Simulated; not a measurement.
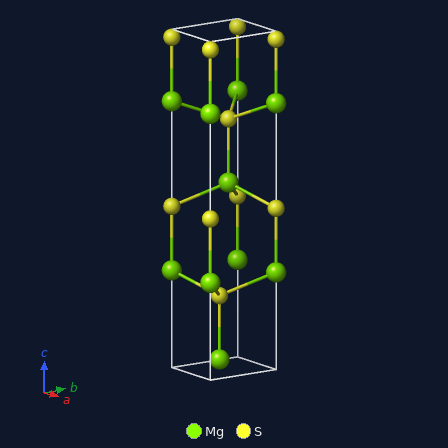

System: MgS, space group P6_3mc (No. 186) (cell built by us, not taken from a database). The picture shows the cell.

Structure:
```xyz
8
Lattice="3.9913 0.0000 0.0000 -1.9956 3.4565 0.0000 0.0000 0.0000 12.9121" Properties=species:S:1:pos:R:3 pbc="T T T"
Mg    1.9956    1.1522    0.4936
Mg    0.0000    0.0000    3.7102
Mg    0.0000    0.0000   10.1663
Mg    0.0000    2.3044    6.9497
S     1.9956    1.1522    2.9293
S     0.0000    0.0000   12.6090
S     0.0000    0.0000    6.1529
S     0.0000    2.3044    9.3854
```

Method: harmonic phonon frequencies at the irreducible points of a q mesh with atoms at rest in the given cell, q in fractions of the reciprocal cell vectors, no long-range term at q = 0, imaginary frequencies are negative, the first points where there are many; plane waves with PAW datasets. Level: PBE with D3(BJ), no spin polarisation.

- wave cutoff: 420 eV
- k mesh: 6×6×2
- occupations: fixed
- pressure: 0 GPa
- phonon method: linear response
- q mesh: 2×2×1

What does the calculation give for the phonon frequencies at several wave vectors (in fractions of the reciprocal vectors of the given cell)?

No frequency is imaginary, so the structure is stable to these displacements at the wave vectors computed. The highest mode among the wave vectors computed lies at 402.6 cm⁻¹, at (0 0 0) (at the zone centre itself the field of polar modes is left out).

```
        at  frequency (cm⁻¹)
   (0 0 0)               0.0
   (0 0 0)               0.0
   (0 0 0)               0.0
   (0 0 0)              59.9
   (0 0 0)              59.9
   (0 0 0)              62.9
   (0 0 0)              62.9
   (0 0 0)              81.3
   (0 0 0)              81.3
   (0 0 0)             164.9
   (0 0 0)             169.9
   (0 0 0)             272.8
   (0 0 0)             332.0
   (0 0 0)             339.9
   (0 0 0)             339.9
   (0 0 0)             340.5
   (0 0 0)             340.5
   (0 0 0)             344.2
   (0 0 0)             344.2
   (0 0 0)             344.6
   (0 0 0)             344.6
   (0 0 0)             345.7
   (0 0 0)             397.0
   (0 0 0)             402.6
(0 -0.5 0)              77.7
(0 -0.5 0)              90.0
(0 -0.5 0)              95.8
(0 -0.5 0)             104.4
(0 -0.5 0)             105.6
(0 -0.5 0)             119.4
(0 -0.5 0)             145.3
(0 -0.5 0)             149.6
(0 -0.5 0)             249.7
(0 -0.5 0)             250.5
(0 -0.5 0)             280.6
(0 -0.5 0)             289.5
(0 -0.5 0)             334.9
(0 -0.5 0)             335.4
(0 -0.5 0)             338.8
(0 -0.5 0)             339.6
(0 -0.5 0)             340.2
(0 -0.5 0)             340.3
(0 -0.5 0)             342.3
(0 -0.5 0)             343.3
(0 -0.5 0)             344.0
(0 -0.5 0)             352.2
(0 -0.5 0)             354.0
(0 -0.5 0)             359.3
```

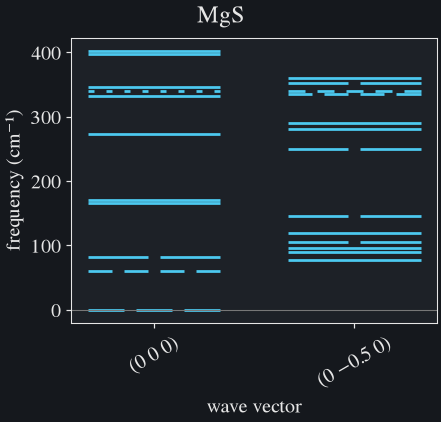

Imaginary frequencies are drawn as negative.

Caveats: response not fully shown to be converged on the k mesh.

The PBE+D3(BJ) phonon run behind this needed 20 min on one thread of Intel Xeon at 2.5 GHz (Skylake/Cascade Lake), with a peak memory of 1.2 GiB. Command: `dft run input.yaml --threads 1 --pin off --max-ram 2560MiB --backend cpu --events-out ev --progress --plain --runs-dir out`. The host was shared, and the program was a development build.
